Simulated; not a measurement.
**SrNiO2 (charge +1): density-of-states calculation (part 2 of 2)**

SrNiO2 (P1, 8 atoms in the cell, total charge +1); DFT with r2SCAN, PAW plane waves, Ueff = 2.59 eV on Ni d, spin-polarised; cutoff 500 eV, 5×3×5 k-mesh, Fermi–Dirac smearing of 0.1393 eV, collinear spins. The structure is a deliberately distorted cell. It belongs to a series of runs on one base structure; here: another self-consistent electronic state.

Geometry of the input (Å; fractional positions):
```
3.5742  -0.0387  -0.0271
1.8755  -8.2389  0.0047
0.0296  0.0087  -3.6230
Sr 0.3249  0.3405  0.8005
Sr 0.6168  0.6788  0.2729
Ni 0.0023  0.8990  0.7277
Ni 0.9806  0.1142  0.2516
O  0.9682  0.1199  0.7106
O  0.0188  0.8752  0.2608
O  0.1663  0.6553  0.7880
O  0.7731  0.3839  0.2152
```

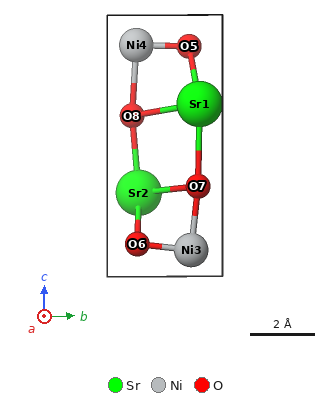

*The input geometry (ball-and-stick view of the cell of the calculation, set on other vectors, along the a axis; atoms are numbered from 1 in the order of the input).*

### Output, continued
```
--- Per-component energies (eV) ---
  E_band       = -1074.223404
  E_kinetic    = 1745.384215
  E_local      = -13656.058756  (includes V_loc(G=0)·N_el)
  E_nonlocal   = 1871.953860
  E_hartree    = 5627.369662
  E_xc         = -771.912954
  E_vxc        = -1001.657806  (∫ρ·V_xc dr)
  E_hubbard    = 1.371946  (on-site DFT+U / exact-exchange correction)
  E_vhub       = -18.552003  (the Hubbard potential's part of the band-sum identity)
  E_paw        = -9350.886291  (= ΣΔE_a)
  E_vpaw       = -1331.998371  (= ΣTr[D̂ρ^β])
  E_aug_tail   = 0.004500  (compensation charges beyond the density's cutoff)
  E_vtau       = 61.956665  (kinetic-family band-sum trace: ∫τ·v_τ [+ j·A + Jᵃ·Aᵃ] dr)
  E_ewald      = -6552.814148
  E_core_change = -1.019974  (= ΣΔE_core)
  E_smearing   = -0.123340  (= −TS)
  E_closure    = 0.000000  (closes the sum)
  E_deformation_potential = 19.473567  (in the stress; not in F)
  Σ components = -21086.731281   (vs F -21086.731281, Δ=0.00e0)
--- Forces (eV/Å), atoms counted from 1 ---
  atom   1  Sr    -0.12942379    -1.72565748     1.50336750
  atom   2  Sr     0.71508252     2.12393006     0.02216138
  atom   3  Ni     0.08275701     3.47958736    -4.09450805
  atom   4  Ni    -0.43301461    -2.46842274     4.70089944
  atom   5  O     -0.08579055    -0.00127343    -4.65717803
  atom   6  O     -0.14658959    -2.07875242     3.09963518
  atom   7  O     -0.70083989    -1.16012167     0.76006031
  atom   8  O      0.69776707     1.83065751    -1.33453394
  max |Σ_I F_I| component: 9.62e-5 eV/Å
--- Stress (GPa, compression-positive) ---
       19.330845      -2.808432      -0.201618
       -2.807566      16.861362       3.511534
       -0.201569       3.511954      37.797022
  P = ⅓ Tr σ = 24.6631 GPa (246.631 kbar)
--- Band table (eV; the first three rows and the last of 76) ---
  k-point 0 ↑: bands = ["-99.8542", "-99.8206", "-59.4813", "-59.3892", "-58.5525", "-58.5349", "-58.1676", "-58.1263", "-23.4101", "-23.1241", "-11.4727", "-10.8562", "-7.5110", "-7.2751", "-4.9417", "-4.6684", "-4.5712", "-4.4779", "-4.3461", "-4.1662", "2.7464", "2.8729", "3.0059", "3.1674", "3.3701", "3.6266", "4.4818", "4.5702", "4.8063", "4.9120", "5.3442", "5.8553", "6.0647", "6.6901", "6.8117", "7.8487", "8.4520", "8.7330", "8.8923", "8.9926", "9.1168", "9.2928", "12.4339", "14.2915", "15.8297", "17.0161", "17.4238", "17.9474", "18.3890", "18.6318", "19.0570"]
  k-point 1 ↑: bands = ["-99.8540", "-99.8209", "-59.4800", "-59.3921", "-58.5520", "-58.5351", "-58.1619", "-58.1314", "-23.3784", "-23.0941", "-11.1446", "-10.6676", "-7.8458", "-7.6937", "-4.9372", "-4.6055", "-4.5499", "-4.3895", "-4.0317", "-3.8717", "1.3247", "1.7960", "2.4882", "2.5217", "2.7414", "2.8892", "4.7396", "4.7618", "4.9293", "5.0945", "5.7269", "6.3104", "6.7175", "6.8069", "7.1807", "7.8226", "8.2994", "8.4901", "8.6340", "8.7461", "9.3965", "10.1727", "13.6565", "15.3653", "16.7829", "17.4209", "17.7010", "18.0217", "18.3492", "18.7716", "19.2827"]
  k-point 2 ↑: bands = ["-99.8539", "-99.8211", "-59.4791", "-59.3939", "-58.5517", "-58.5353", "-58.1570", "-58.1359", "-23.3587", "-23.0755", "-10.8997", "-10.5651", "-8.0558", "-7.9034", "-4.8967", "-4.5661", "-4.5533", "-4.3431", "-3.8386", "-3.7413", "0.5780", "1.1040", "2.2731", "2.3007", "2.4988", "2.5962", "4.8117", "4.8479", "4.9738", "5.1388", "5.9175", "6.2110", "7.1343", "7.2161", "7.3670", "7.6361", "8.1139", "8.3495", "8.3743", "8.4988", "9.8030", "10.6118", "14.9724", "15.3422", "16.8557", "17.2085", "18.2068", "18.4726", "18.6381", "19.1019", "19.2776"]
  k-point 37 ↓: bands = ["-97.2851", "-97.0614", "-56.4899", "-56.2219", "-56.1870", "-56.1318", "-56.0688", "-55.8947", "-23.3437", "-23.0538", "-11.2107", "-10.5595", "-8.0055", "-7.9005", "-4.9746", "-4.7910", "-4.7172", "-4.4489", "-3.8854", "-3.7910", "3.2867", "3.4819", "4.0282", "4.2427", "4.8930", "5.0799", "5.4983", "6.0619", "6.1675", "6.5619", "7.1264", "7.2350", "7.5380", "7.9140", "8.0285", "8.2865", "8.5313", "8.7321", "9.8443", "10.4329", "11.1697", "11.9985", "13.7275", "15.0429", "16.8541", "17.3838", "17.9272", "18.1992", "18.8242", "19.2418", "19.4316"]
Occupation matrices written to [file]
--- Löwdin populations: 8 sites ---
  site symbol       q [e]    m [muB]
     0     Sr      8.2780     0.0012
     1     Sr      8.2739     0.0033
     2     Ni     16.8087     1.3733
     3     Ni     16.8459     1.5050
     4      O      6.9718     0.1948
     5      O      6.9632     0.1535
     6      O      7.0605    -0.1887
     7      O      7.1439    -0.0576
  spilling = 0.008281 (of n_electrons = 79.000000)
```

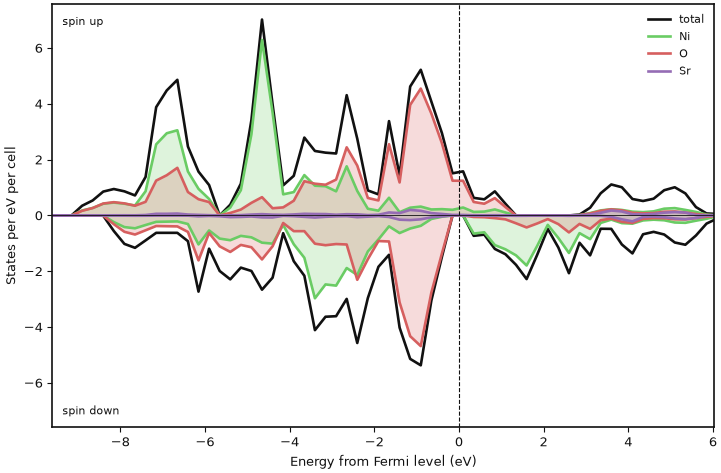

*Density of states (projected on Löwdin-orthogonalised atomic shells), with energies from the Fermi level.*

One spin channel is metallic and the other has a gap: a half-metal.

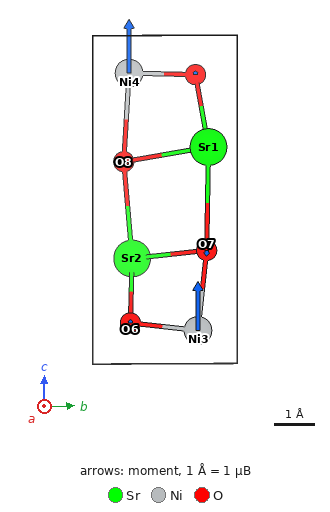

*Magnetic moments of the sites as blue arrows (ball-and-stick view of the cell of the calculation, set on other vectors, along the a axis; atoms are numbered from 1 in the order of the input); small moments hardly show. The run is collinear, so the axis drawn is arbitrary.*

Site moments: Ni4 (1.39 μB); Ni3 (1.27 μB); O7 (−0.16 μB); O5 (0.11 μB); O6 (0.10 μB); O8 (−0.05 μB). They are counted near the atoms and needn't add up to the moment of the cell.

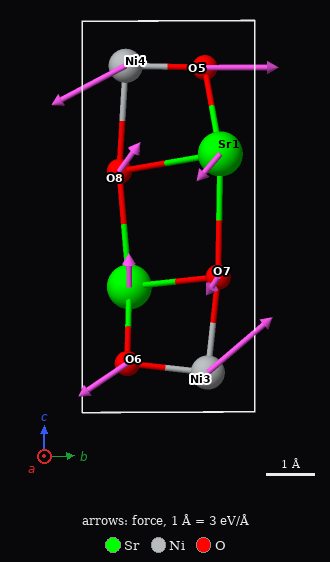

*Forces on the atoms as pink arrows (ball-and-stick view of the cell of the calculation, set on other vectors, along the a axis; atoms are numbered from 1 in the order of the input).*

The largest act on Ni3 (5.37 eV/Å); Ni4 (5.33 eV/Å); O5 (4.66 eV/Å); O6 (3.74 eV/Å), among others. The geometry is not a stationary point of this energy.

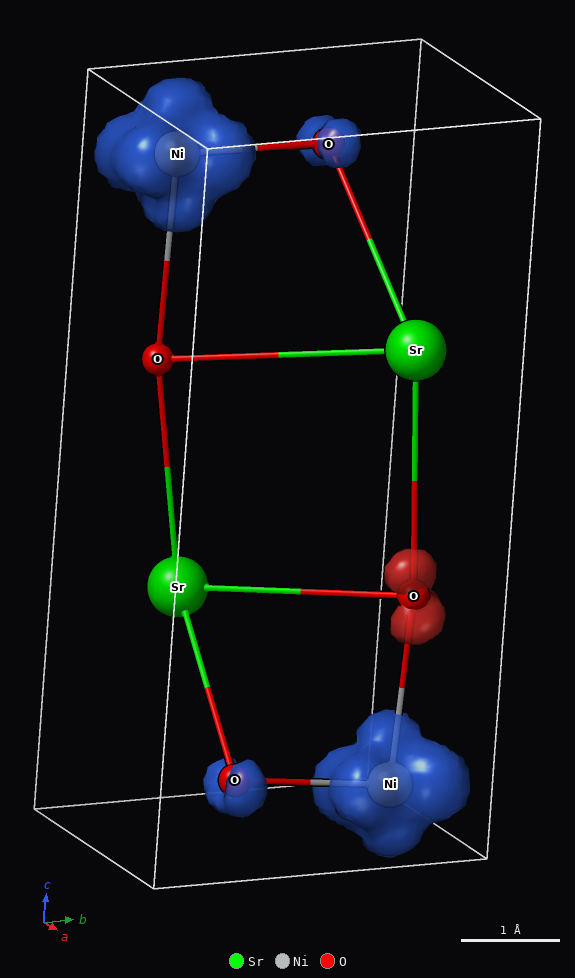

*Isosurfaces of the spin density (up minus down) at +0.2 (blue) and −0.2 e/Å³ (red), seen slightly off an axis. Sticks mark near contacts. The outline is the cell set on symmetry axes.*

The cell of the calculation (8 atoms) carries 3.0 μB net. The plotted fields are those of the smooth pseudo-waves, so they aren't physical inside the PAW spheres.

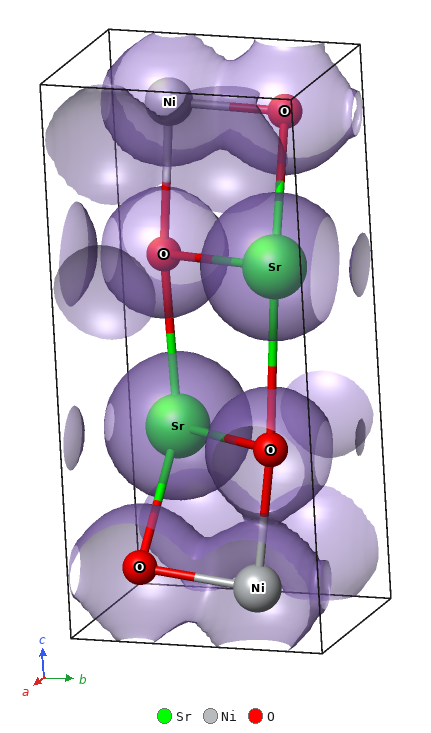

*Isosurface of the valence electron density at 0.5 e/Å³ (purple), seen slightly off an axis. Sticks mark near contacts. The outline is the cell set on symmetry axes.*

At this value the density is joined into chains; it holds about 85 % of the electrons treated as valence (semicore included). It is pinched off along the Sr–O (2.30 Å) and Sr–O (2.38 Å) contacts. On the grid the lowest density along these lines, outside the cores, is 1.3 e/Å³ (Ni–O, 1.66 Å), 0.39 e/Å³ (Sr–O, 2.30 Å), 0.83 e/Å³ (Ni–O, 1.84 Å) and 0.3 e/Å³ (Sr–O, 2.38 Å).

Time and hardware: the run behind this (8 atoms in its input) took 4.1 min (wall time) on one thread of Arm Neoverse V1, with a peak memory of 0.86 GiB. Command: `dft run input.yaml --threads 1 --pin off --max-ram 2560MiB --backend cpu --events-out ev --progress --plain --runs-dir out`. The host was shared, and the program was a development build.
